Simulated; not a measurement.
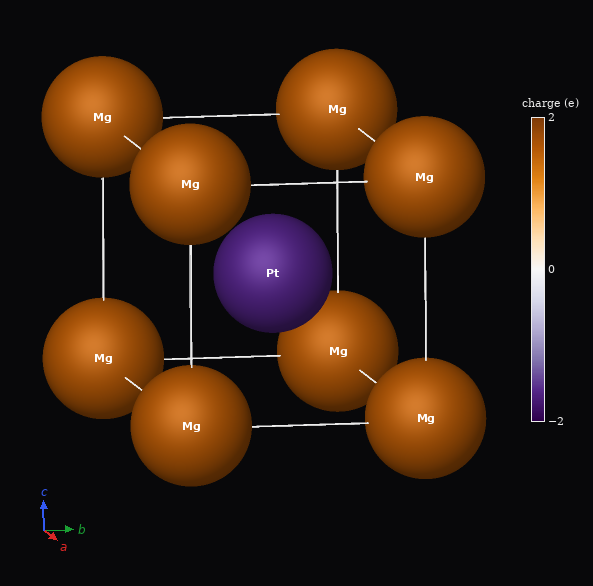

An orthographic spheres-only view of the structure, slightly off an axis. The frame is the simulation cell; atoms at its boundary are shown with their periodic copies. The atoms of this MgPt cell are coloured by their Bader charge.

The numbers come from DFT, PAW plane waves, r2SCAN, using wavefunction cutoff 500 eV, a 6×6×6 k-point grid, Methfessel-Paxton smearing of 0.09 eV, no spin polarisation.

Interpret the colouring.

Most positive: Mg; most negative: Pt. Charges: about Mg +1.6 e; Pt -1.6 e.

About the cell: it is a generated cell, made by putting these elements into a known structure type (the compound may or may not exist in this form), with the atoms shaken, and it is unrelaxed. A calculation with the program used it as input.

Timing: the run behind this (2 atoms in its input) took 27 s of wall time on one thread of Arm Neoverse V1. The host was shared, so the time is rough. The program was a development build.
